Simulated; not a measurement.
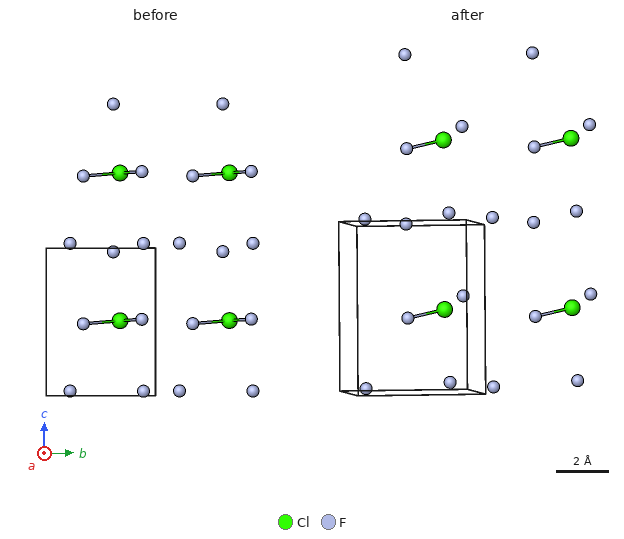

The structure of crystalline ClF$_{5}$ (built on the LiMg5-38 type type) before (left) and after (right) a relaxation, at one scale.

A ball-and-stick model of the cell of the calculation, reduced to other axes, repeated 1 × 2 × 2 with one cell outlined, seen along the a axis. Lengths and directions refer to the drawn axes.

Case: shaken.

The calculation used an electronic-structure code, DFT, PBEsol, plane waves, PAW. Set-up: plane-wave cutoff 420 eV; k-point mesh 4 × 6 × 6; occupations fermi dirac; smearing width 0.05 eV; no spin polarisation; cell and atoms relaxed; force threshold 0.01 eV/Å; at most 120 steps.

Q: What changed between the two?

A: The relaxation stopped without meeting its thresholds, so the last structure isn't shown to be converged. The atom that moves furthest relative to the cell is an F atom (1.48 Å roughly along [−3 1 0]). Largest moves by element: F 1.48 Å, Cl 0.44 Å. The drawn cell changes as follows: a 3.148 → 3.300 Å (+4.8 %), b 4.472 → 4.952 Å (+10.7 %), c 5.695 → 6.544 Å (+14.9 %), α 89.8° → 89.2°, β 89.7° → 83.5°, γ 70.6° → 95.5°; the volume changes by +39.8 %. Near-neighbour distances that change, for instance: Cl–F 1.746 → 2.439 Å, Cl–F 1.985 → 1.736 Å, Cl–F 2.262 → 2.441 Å, Cl–F 1.827 → 1.737 Å. Near contacts open: Cl–F (1.75 → 2.44 Å). Among the angles between lasting bonds that change: F–Cl–F 161.8° → 179.8°. The space group stays P1 (No. 1). The energy falls by 2.445 eV per cell of the calculation in 82 accepted moves (119 points after the start). The largest force component goes from 3.1 to 0.0036 eV/Å. The pressure goes from 8.03 to −0.01 GPa. The line search rejected the trial steps at points 9, 12, 22, 35, 43, 47, 57, 61 and more of the run, counted from 0. At 28 points the geometry stayed and the basis and grid were re-selected for the new cell (energy shift of 0.145 eV per cell of the calculation at most each time).

Limits of the set-up: without a dispersion correction the spacing of layers or molecules that only dispersion holds together is unreliable.

Time and hardware: the PBEsol relaxation behind this (6 atoms in its input) lasted 20 min of wall time on 2 threads of Arm Neoverse V1, with a peak memory of 0.49 GiB. The command was `dft run input.yaml --threads 2 --pin off --max-ram 2211MiB --backend cpu --events-out ev --progress --plain --runs-dir out`. The host was shared with other jobs. The program was a development build.
